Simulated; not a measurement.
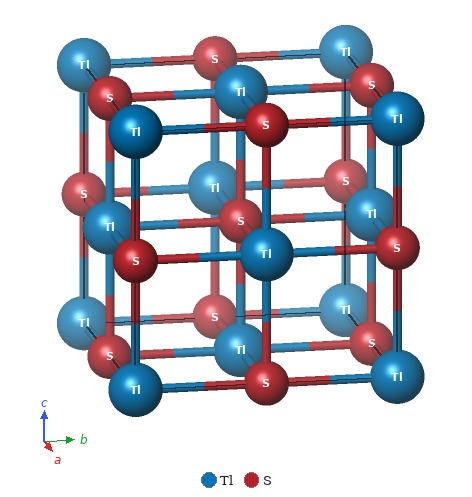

A ball-and-stick rendering, viewed slightly off an axis. The box is the conventional unit cell; atoms on or close to its faces, edges and corners are drawn wherever they repeat. Cell: a = 5.86 Å, b = 5.86 Å, c = 5.86 Å, α = 90.00°, β = 90.00°, γ = 90.00°.

Provenance: a structure type filled with these elements by a generator (whether the compound takes this form wasn't checked). Earlier steps of the study may have refined or changed the cell and positions. An electronic-structure calculation with the program was run on it.

> What is this?

The formula is TlS. The symmetry is that of Fm-3m (No. 225), on a face-centred cubic lattice. Prototype: rock salt (NaCl type). The cell holds 8 atoms (4 Tl, 4 S), Z = 4. The coordination shell of Tl holds six S in an octahedral arrangement at about 2.9 Å. The neighbours of S are six Tl in an octahedral arrangement at about 2.9 Å. The bonds build a three-dimensional framework.

Computed with an electronic-structure code, DFT r2SCAN, scalar-relativistic, plane waves, PAW. Settings: wavefunction cutoff 500 eV, k-points about 0.12 Å⁻¹ apart, Gaussian smearing of 0.1 eV, no spin polarisation.

> Predict the gap.

No gap: in this calculation bands cross the Fermi level.

> Give the Bader charge of each element.

Tl +0.78 e; S -0.78 e.

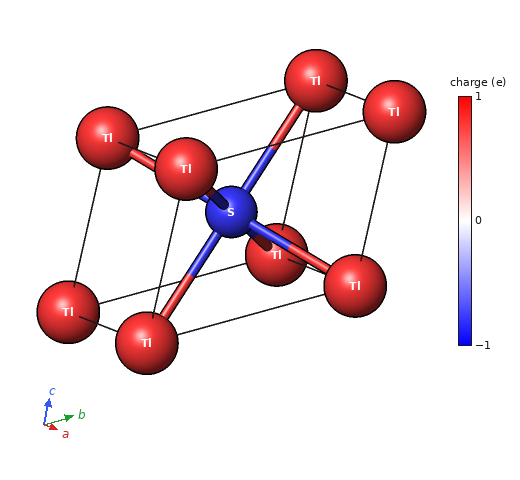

The atoms coloured by those charges. The run's cell of 2 atoms is drawn, so axes and origin can differ from the first picture.

> Has the structure come to rest?

No. All forces vanish to within 0.01 eV/Å. The pressure is -1.6 GPa, so the cell would contract.

Timing: the r2SCAN single point behind this (2 atoms in its input) took 28 s on one thread of Intel Xeon Platinum 8559C (Emerald Rapids), with a peak memory of 0.65 GiB. Launch command: `dft run input.yaml --threads 1 --pin off --max-ram 2048MiB --backend cpu --events-out ev --progress --plain --runs-dir out`. The host was shared, and the program was a development build.
